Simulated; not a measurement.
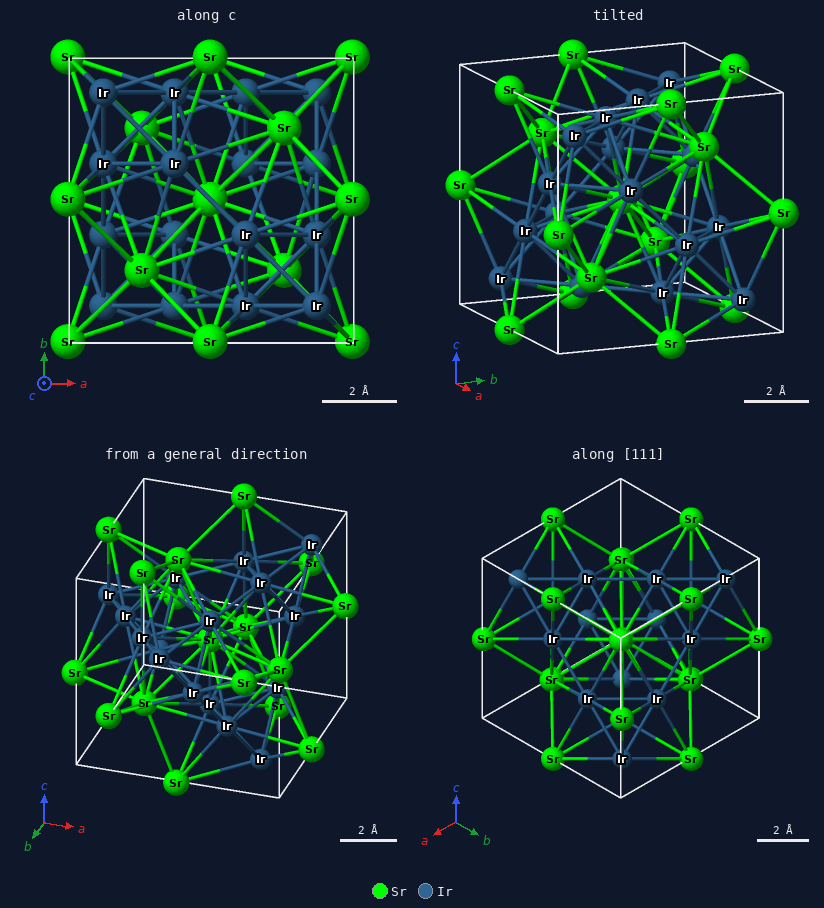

Ball-and-stick representation of a periodic structure, projected along the c axis, slightly off an axis, from a general direction and along [111]. The parallelepiped is the drawn cell (a repeat of the simulation cell).

The composition is SrIr$_{2}$.

> How many neighbours does Sr have, and of what kind?

Twelve Ir and four Sr (about 3.1 to 3.3 Å to Ir, 3.3 to 3.4 Å to Sr).

> In how many dimensions do the bonds extend?

The bonds build a three-dimensional framework.

> Which ideal structure underlies this cell?

Strictly the space group is Imm2 (No. 44, within 0.01 Å). It is a distorted form of a face-centred cubic structure, space group Fd-3m (No. 227) within 0.25 Å: cubic Laves phase (C15, MgCu₂ type).

Its origin is a structure type known for this compound. The cell was then strained or its atoms displaced on purpose. It was run through an electronic-structure code as a DFT input.

Timing: the r2SCAN single point behind this (6 atoms in its input) needed 11 s of wall time on 4 threads of Intel Xeon Platinum 8488C (Sapphire Rapids), with a peak memory of 0.83 GiB. The host was shared, so the time is rough. The program was a development build.
